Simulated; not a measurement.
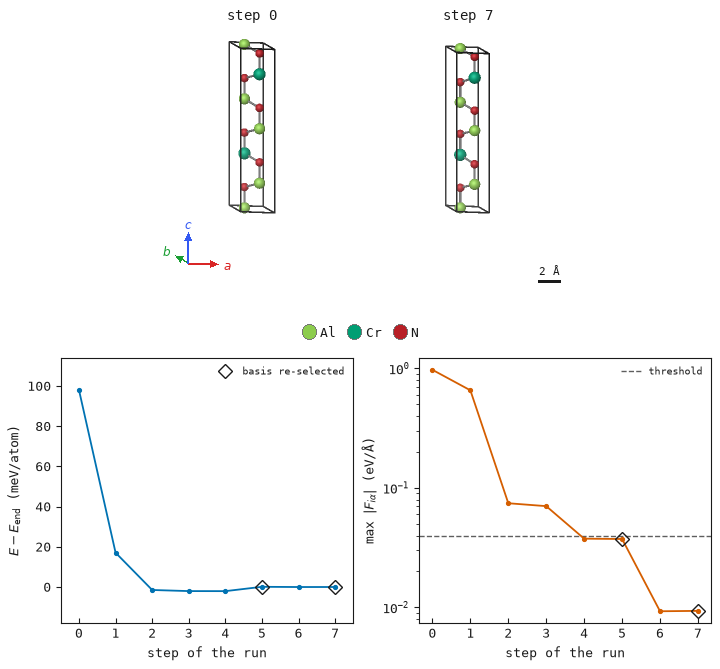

First and last geometry of a relaxation of a crystal of Al2CrN3 (a generated structure, set up in P6_3mc) (coarse preliminary run), with the history of the run. The picture is a ball-and-stick view of the cell of the calculation, seen slightly off an axis.

The calculation used DFT PBE, scalar-relativistic, plane waves, PAW.

Input
```yaml
crystal:
  lattice:
    - [3.28381281, 0.0, 0.0]
    - [-1.6419064, 2.84386531, 0.0]
    - [0.0, 0.0, 15.79761186]
  atoms:
    - { symbol: Al, position: [0.66666667, 0.33333333, 0.166429] }
    - { symbol: Al, position: [0.66666667, 0.33333333, 0.49976234] }
    - { symbol: Al, position: [0.33333333, 0.66666667, 0.666429] }
    - { symbol: Al, position: [0.33333333, 0.66666667, 0.99976234] }
    - { symbol: Cr, position: [0.66666667, 0.33333333, 0.83309567], spin: 3.0 }
    - { symbol: Cr, position: [0.33333333, 0.66666667, 0.33309567], spin: -3.0 }
    - { symbol: "N", position: [0.66666667, 0.33333333, 0.293571] }
    - { symbol: "N", position: [0.66666667, 0.33333333, 0.62690433] }
    - { symbol: "N", position: [0.66666667, 0.33333333, 0.96023766] }
    - { symbol: "N", position: [0.33333333, 0.66666667, 0.12690433] }
    - { symbol: "N", position: [0.33333333, 0.66666667, 0.46023766] }
    - { symbol: "N", position: [0.33333333, 0.66666667, 0.793571] }
basis:
  ecutwfc: 420
kpoints:
  mp_grid: { grid: [6, 6, 1] }
hamiltonian:
  xc: pbe
scf:
  occupations: { method: gaussian, width: 0.1 }
  lower_state_search: "off"
output:
  forces: true
  stress: true
  eigenvalues: true
  populations: true
magnetization:
  spin_polarized: true
relax:
  adjacent_minimum: "off"
  f_tol: 0.04
  max_steps: 70
  cell: { stress_tol: 0.4 }
```

Command:
```bash
dft run input.yaml --threads 1 --pin off --max-ram 2560MiB --backend cpu --events-out ev --progress --plain --runs-dir out
```

Question: Did the run converge, and what did it change?

Answer: It converged. The energy falls by 98.1 meV per atom in 5 accepted moves (7 points after the start). Largest force component: 0.97 eV/Å at the start, 0.0094 eV/Å at the end. Pressure: −17.87 GPa at the start and −0.01 GPa at the end. At 2 points the geometry stayed and the basis and grid were re-selected for the new cell (energy shift of 2.2 meV per atom at most each time). The largest moves relative to the cell, 0.070 Å, are those of N9 and N11. N9 goes along +c. Largest moves by element: N 0.070 Å, Al 0.038 Å, Cr 0.006 Å. The volume changes by −11.3 %, with a = b 3.284 → 3.133 Å (−4.6 %), c 15.798 → 15.393 Å (−2.6 %). Among the contacts that change: Al2–N11 1.996 → 1.893 Å, Al1–N10 1.996 → 1.897 Å, Al2–N8 2.009 → 1.932 Å, Al1–N7 2.009 → 1.940 Å. Among the angles between lasting bonds that change: Al3–N12–Cr5 108.2° → 110.3°, N9–Cr5–N12 108.2° → 110.3°, N12–Cr5–N12 110.7° → 108.6°. The space group stays P6_3mc (No. 186). The run took 3.3 min on 1 thread of Intel(R) Xeon(R) Processor @ 2.50GHz (Skylake/Cascade Lake), on a shared host, peak memory 0.47 GiB.
